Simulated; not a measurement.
**Two runs on AgCl**

System: AgCl (P4/nmm, 4 atoms in the cell).
Method of run A: DFT PBE, scalar-relativistic, plane waves, PAW, no spin polarisation.

The structure was made by swapping elements on the sites of another compound; it need not be a known phase. Text and figures count atoms from 1; the logs count them from 0 in places.

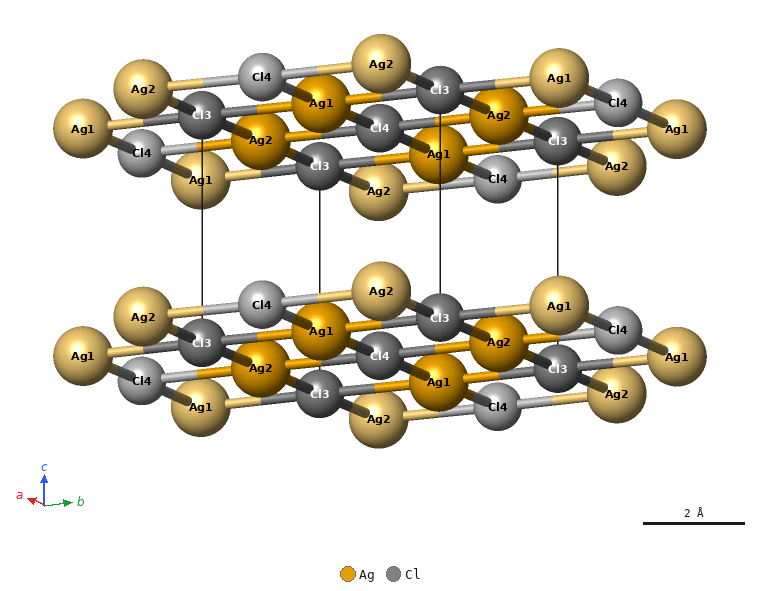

**Figure 1.** The starting structure (ball-and-stick view of the cell of the calculation, seen at an oblique angle; neighbours outside the cell are drawn fainter; atoms are numbered from 1 in the order of the input). Near neighbours in the crystal (not all of them lie inside the picture): Ag has 4 Cl at 2.65 Å; Cl has 4 Ag at 2.65 Å.

**Input, run A**
```yaml
crystal:
  lattice:
    - [5.3070007107, 0.0, 0.0]
    - [0.0, 5.3070007107, 0.0]
    - [0.0, 0.0, 4.654495821]
  atoms:
    - { symbol: Ag, position: [0.0, 0.5, -0.0028362075] }
    - { symbol: Ag, position: [0.5, 0.0, 1.0028362075] }
    - { symbol: Cl, position: [0.0, 0.0, 0.0] }
    - { symbol: Cl, position: [0.5, 0.5, 0.0] }
basis:
  ecutwfc: 420
kpoints:
  mp_grid: { grid: [8, 8, 8] }
hamiltonian:
  xc: pbe
scf:
  occupations: { method: gaussian, width: 0.02 }
output:
  forces: true
  stress: true
  eigenvalues: true
relax:
  adjacent_minimum: "off"
  f_tol: 0.01
  max_steps: 80
  cell: { stress_tol: 0.05 }
```

Command:
```bash
dft run input.yaml --threads 1 --pin off --max-ram 2560MiB --backend cpu --events-out ev --progress --plain --runs-dir out
```

Hardware: 1 thread of AMD EPYC (Zen 5), 128 GiB of memory available, shared host.

**Output, shortened to warnings, some set-up lines, iterations and results (run A)**
```
Basis set: ecut = 420 eV, 2543 PW (Γ), exchange–correlation on 72×72×64 points (8 copies of the dense FFT grid, shifted against one another)
Symmetry: 16 space group operations
k-points: 75 of 512
Initial density: superposition of atomic densities (neutral atoms: chi_scale 0, normalization atom), corrected by the library's trained network
[...]
SCF iter   1: F=—  HF=-17341.468952 eV  |F-HF|=—  |Δ(HF+E_count)|=         —  Δρ=2.05e-3  dr2=6.23e-3  ethr=1.77e-3  ⟨swp⟩=6.2  Hψ=9432  notcnv=0
SCF iter   2: F=—  HF=-17341.469582 eV  |F-HF|=—  |Δ(HF+E_count)|=   6.29e-4  Δρ=8.53e-4  dr2=8.05e-4  ethr=1.20e-5  ⟨swp⟩=2.0  Hψ=4489  notcnv=0  defer=129
SCF iter   3: F=—  HF=-17341.469647 eV  |F-HF|=—  |Δ(HF+E_count)|=   6.51e-5  Δρ=3.79e-4  dr2=3.03e-4  ethr=1.55e-6  ⟨swp⟩=2.8  Hψ=4079  notcnv=0  defer=129
SCF iter   4: F=—  HF=-17341.469723 eV  |F-HF|=—  |Δ(HF+E_count)|=   7.61e-5  Δρ=1.04e-4  dr2=2.51e-5  ethr=5.83e-7  ⟨swp⟩=2.1  Hψ=3673  notcnv=0  defer=129
SCF iter   5: F=—  HF=-17341.469868 eV  |F-HF|=—  |Δ(HF+E_count)|=   1.45e-4  Δρ=2.99e-5  dr2=2.04e-6  ethr=4.83e-8  ⟨swp⟩=2.0  Hψ=3458  notcnv=0  defer=129
[... 7 lines ...]
SCF iter   5: F=—  HF=-17341.469870 eV  |F-HF|=—  |Δ(HF+E_count)|=   4.46e-9  Δρ=1.15e-6  dr2=7.97e-10  ethr=3.34e-12  ⟨swp⟩=2.0  Hψ=3528  notcnv=0
SCF iter   6: F=—  HF=-17341.469870 eV  |F-HF|=—  |Δ(HF+E_count)|=   1.88e-9  Δρ=3.66e-7  dr2=1.08e-10  ethr=1.53e-12  ⟨swp⟩=2.0  Hψ=3513  notcnv=0
SCF iter   7: F=-17341.469870 eV  HF=-17341.469870 eV  |F-HF|=1.82e-11  |Δ(HF+E_count)|=  2.00e-10  Δρ=1.09e-7  dr2=5.58e-12  ethr=1.00e-12  ⟨swp⟩=4.0  Hψ=7800  notcnv=0
SCF 2 converged in 7 iterations: F = -17341.469870 eV  dr2 = 5.58e-12
relax step   2: F+E_penalty+E_count = -17341.46986988 eV  Δ(F+E_penalty+E_count) = -4.699e-8 eV  max|allowed force component| = 2.246e-3 eV/Å  Δτ_max = 0.0000 Å  P = -0.005 …
basis re-selected at this cell: Δ(F+E_penalty+E_count) = -4.699e-8 eV, ΔP = -0.000 GPa vs the last step (what re-selecting the basis moved, of the pressure what is left beyond the Pulay correction that the steps carried, after the strain that the cell walked since its last selection, with what the …
SCF converged after 7 iterations
Free energy (F): -17341.469870 eV
Harris-Foulkes:  -17341.469870 eV  (|F-HF|=1.82e-11)
Internal energy: -17341.469870 eV  (E = F + TS)
E sigma→0 (E₀):  -17341.469870 eV
Fermi energy:    4.121382 eV
--- Per-component energies (eV) ---
  E_band       = -967.633858
  E_kinetic    = 1377.242890
  E_local      = -8606.521646  (includes V_loc(G=0)·N_el)
  E_nonlocal   = 224.595827
  E_hartree    = 3785.592378
  E_xc         = -579.177936
  E_vxc        = -707.108268  (∫ρ·V_xc dr)
  E_paw        = -9129.289732  (= ΣΔE_a)
  E_vpaw       = -827.028089  (= ΣTr[D̂ρ^β])
  E_aug_tail   = 0.000812  (compensation charges beyond the density's cutoff)
  E_ewald      = -4413.912464
  E_smearing   = -0.000000  (= −TS)
  E_closure    = -0.000000  (closes the sum)
  Σ components = -17341.469870   (vs F -17341.469870, Δ=0.00e0)
--- Forces (eV/Å), atoms counted from 1 ---
  atom   1  Ag     0.00000000     0.00000000     0.00224595
  atom   2  Ag    -0.00000000     0.00000000    -0.00224595
  atom   3  Cl     0.00000000     0.00000000     0.00000000
  atom   4  Cl    -0.00000000     0.00000000    -0.00000000
  max |Σ_I F_I| component: 0.00e0 eV/Å
--- Stress (GPa, compression-positive) ---
       -0.006435       0.000000       0.000000
        0.000000      -0.006435       0.000000
        0.000000       0.000000      -0.003264
  P = ⅓ Tr σ = -0.0054 GPa (-0.054 kbar)
--- Relaxed structure (1 steps of the walk, 1 accepted, 1 SCFs on fresh bases) ---
  F+E_penalty+E_count = -17341.46986988 eV   max|allowed force component| = 2.246e-3 eV/Å   (the final SCF, on the basis selected at the relaxed cell)
  cell:  # Å, volume = 131.0904 Å³
    - [5.3070007107, 0.0, 0.0]
    - [0.0, 5.3070007107, 0.0]
    - [0.0, 0.0, 4.654495821]
  atoms:
    - { symbol: Ag, position: [0.0, 0.5, -0.0028362075000000005] }
    - { symbol: Ag, position: [0.5, 0.0, 1.0028362075000001] }
    - { symbol: Cl, position: [0.0, 0.0, 0.0] }
    - { symbol: Cl, position: [0.5, 0.5, 0.0] }
```

The input of run B differs as follows (lines with − go, lines with + come):
```diff
-  mp_grid: { grid: [8, 8, 8] }
+  mp_grid: { grid: [8, 7, 9] }
+  max_iter: 100
```

How does run B compare with run A?

The energy doesn't change within 0.01 meV per atom. The gap on the mesh goes from 0.58 to 0.64 eV. The number of SCF iterations is the same. The irreducible k-points go from 75 to 100.

**Output, shortened to warnings, some set-up lines, iterations and results (run B)**
```
Warning: crystal.symmetry: narrowed to the stabiliser of the k-point mesh — unitary ops 16 → 8; excluded 8 operations that carry a point of the 8×7×9 mesh (shift [0, 0, 0]) off the mesh (the run samples exactly the mesh kpoints.mp_grid names, as under crystal.symmetry.detect: false, and its converged state has the mesh's symmetry, not the crystal's; ε∞, the Born charges and the force constants of …
Basis set: ecut = 420 eV, 2543 PW (Γ), exchange–correlation on 72×72×64 points (8 copies of the dense FFT grid, shifted against one another)
Symmetry: 8 space group operations
k-points: 100 of 504
Initial density: superposition of atomic densities (neutral atoms: chi_scale 0, normalization atom), corrected by the library's trained network
[...]
SCF iter   1: F=—  HF=-17341.468987 eV  |F-HF|=—  |Δ(HF+E_count)|=         —  Δρ=2.05e-3  dr2=6.23e-3  ethr=1.77e-3  ⟨swp⟩=6.3  Hψ=12740  notcnv=0
SCF iter   2: F=—  HF=-17341.469580 eV  |F-HF|=—  |Δ(HF+E_count)|=   5.93e-4  Δρ=8.51e-4  dr2=8.05e-4  ethr=1.20e-5  ⟨swp⟩=2.0  Hψ=5988  notcnv=0  defer=179
SCF iter   3: F=—  HF=-17341.469648 eV  |F-HF|=—  |Δ(HF+E_count)|=   6.80e-5  Δρ=3.78e-4  dr2=3.01e-4  ethr=1.55e-6  ⟨swp⟩=2.8  Hψ=5471  notcnv=0  defer=179
SCF iter   4: F=—  HF=-17341.469726 eV  |F-HF|=—  |Δ(HF+E_count)|=   7.72e-5  Δρ=1.03e-4  dr2=2.51e-5  ethr=5.80e-7  ⟨swp⟩=2.0  Hψ=4929  notcnv=0  defer=179
SCF iter   5: F=—  HF=-17341.469869 eV  |F-HF|=—  |Δ(HF+E_count)|=   1.44e-4  Δρ=3.00e-5  dr2=2.02e-6  ethr=4.83e-8  ⟨swp⟩=2.0  Hψ=4614  notcnv=0  defer=179
[... 7 lines ...]
SCF iter   5: F=—  HF=-17341.469872 eV  |F-HF|=—  |Δ(HF+E_count)|=   4.34e-9  Δρ=1.14e-6  dr2=7.80e-10  ethr=3.28e-12  ⟨swp⟩=2.0  Hψ=4735  notcnv=0
SCF iter   6: F=—  HF=-17341.469872 eV  |F-HF|=—  |Δ(HF+E_count)|=   1.83e-9  Δρ=3.62e-7  dr2=1.06e-10  ethr=1.50e-12  ⟨swp⟩=2.0  Hψ=4711  notcnv=0
SCF iter   7: F=-17341.469872 eV  HF=-17341.469872 eV  |F-HF|=2.55e-11  |Δ(HF+E_count)|=  1.89e-10  Δρ=1.07e-7  dr2=5.38e-12  ethr=1.00e-12  ⟨swp⟩=4.0  Hψ=10400  notcnv=0
SCF 2 converged in 7 iterations: F = -17341.469872 eV  dr2 = 5.38e-12
relax step   2: F+E_penalty+E_count = -17341.46987169 eV  Δ(F+E_penalty+E_count) = -4.643e-8 eV  max|allowed force component| = 2.246e-3 eV/Å  Δτ_max = 0.0000 Å  P = -0.005 …
basis re-selected at this cell: Δ(F+E_penalty+E_count) = -4.643e-8 eV, ΔP = -0.000 GPa vs the last step (what re-selecting the basis moved, of the pressure what is left beyond the Pulay correction that the steps carried, after the strain that the cell walked since its last selection, with what the …
SCF converged after 7 iterations
Free energy (F): -17341.469872 eV
Harris-Foulkes:  -17341.469872 eV  (|F-HF|=2.55e-11)
Internal energy: -17341.469872 eV  (E = F + TS)
E sigma→0 (E₀):  -17341.469872 eV
Fermi energy:    4.087392 eV
--- Per-component energies (eV) ---
  E_band       = -967.633869
  E_kinetic    = 1377.243019
  E_local      = -8606.521695  (includes V_loc(G=0)·N_el)
  E_nonlocal   = 224.595746
  E_hartree    = 3785.592414
  E_xc         = -579.177963
  E_vxc        = -707.108303  (∫ρ·V_xc dr)
  E_paw        = -9129.289740  (= ΣΔE_a)
  E_vpaw       = -827.028137  (= ΣTr[D̂ρ^β])
  E_aug_tail   = 0.000812  (compensation charges beyond the density's cutoff)
  E_ewald      = -4413.912464
  E_smearing   = -0.000000  (= −TS)
  E_closure    = 0.000000  (closes the sum)
  Σ components = -17341.469872   (vs F -17341.469872, Δ=0.00e0)
--- Forces (eV/Å), atoms counted from 1 ---
  atom   1  Ag     0.00000000     0.00000000     0.00224599
  atom   2  Ag    -0.00000000     0.00000000    -0.00224599
  atom   3  Cl     0.00000000     0.00000000     0.00000002
  atom   4  Cl    -0.00000000     0.00000000    -0.00000002
  max |Σ_I F_I| component: 0.00e0 eV/Å
--- Stress (GPa, compression-positive) ---
       -0.006470       0.000000       0.000000
        0.000000      -0.006453       0.000000
        0.000000       0.000000      -0.003253
  P = ⅓ Tr σ = -0.0054 GPa (-0.054 kbar)
--- Relaxed structure (1 steps of the walk, 1 accepted, 1 SCFs on fresh bases) ---
  F+E_penalty+E_count = -17341.46987169 eV   max|allowed force component| = 2.246e-3 eV/Å   (the final SCF, on the basis selected at the relaxed cell)
  cell:  # Å, volume = 131.0904 Å³
    - [5.3070007107, 0.0, 0.0]
    - [0.0, 5.3070007107, 0.0]
    - [0.0, 0.0, 4.654495821]
  atoms:
    - { symbol: Ag, position: [0.0, 0.5, -0.0028362075000000005] }
    - { symbol: Ag, position: [0.5, 0.0, 1.0028362075000001] }
    - { symbol: Cl, position: [0.0, 0.0, 0.0] }
    - { symbol: Cl, position: [0.5, 0.5, 0.0] }
```

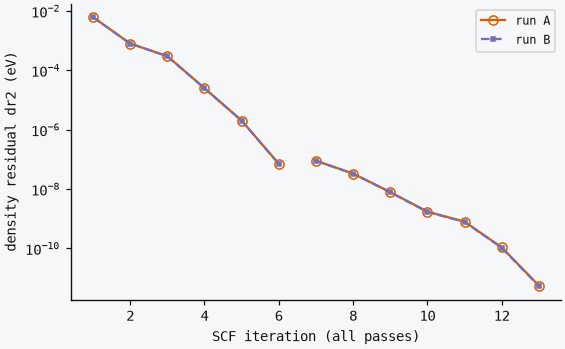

**Figure 2.** Convergence of the two runs: density residual dr2 against the SCF iteration. A break in a curve parts two SCF passes. Run A takes 13 iterations in all, and run B takes 13.

**The two runs side by side**

```csv
quantity,run A,run B
outcome,converged,converged
free energy per atom (eV),−4335.3675,−4335.3675
gap on the mesh (eV),0.58,0.64
pressure (GPa),−0.01,−0.01
largest force (eV/Å),0.002,0.002
SCF iterations,13,13
irreducible k-points,75,100
wall time (shared host),11 s,15 s
```

For run B: This input holds a deliberate fault: a mesh that breaks the symmetry (`kpoints.mp_grid.grid`). It hardly changed the energy here: the run converged to that of the sound run within 1 meV per atom. Warnings: the k-point mesh lowers the symmetry that the run can use.
